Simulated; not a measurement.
System: ZrTiO4, space group I-4m2 (No. 119), 6 atoms in the cell, anatase host type.

Space group I-4m2 (No. 119). a = 3.895 Å, b = 3.895 Å, c = 10.171 Å, α = 90.00°, β = 90.00°, γ = 90.00°
```csv
atom,site,symmetry,x,y,z
Ti,2a,-4m2,0.0000,0.0000,0.0000
Zr,2c,-4m2,0.0000,0.5000,0.2500
O,4f,2mm.,0.0000,0.5000,0.4640
O,4e,2mm.,0.0000,0.0000,0.1935
```

Level of theory: DFT, HSE06, plane waves, PAW, no spin polarisation, 6×6×6 k mesh.

What does the calculation give for the electronic structure?

There is a gap; over the k points computed it is 3.73 eV (indirect; the smallest direct gap is 4.06 eV). The upper group of valence states starts about 5.2 eV under the valence-band top, with a gap beneath it; it holds about 24 electrons a cell.

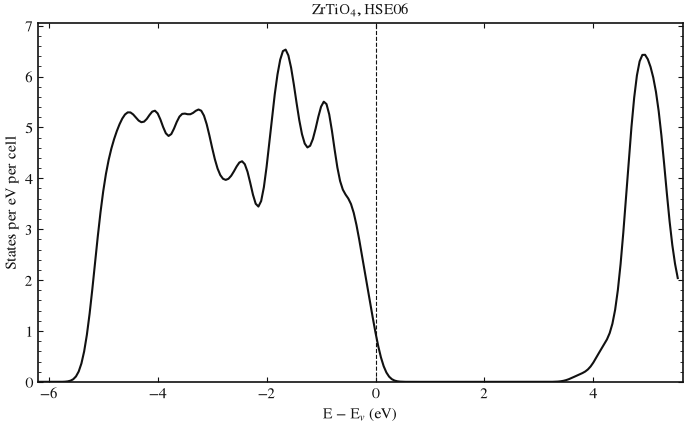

Density of states. Energies are counted from the top of the valence band. The curve is built from the levels of the k mesh with Gaussians 0.4 eV wide, which also blur the band edges.

Cost: the HSE06 single point behind this (6 atoms in its input) took 2.6 min of wall time on 4 threads of Arm Neoverse V2, with a peak memory of 3.8 GiB. The machine was shared with other jobs. The program was a development build.
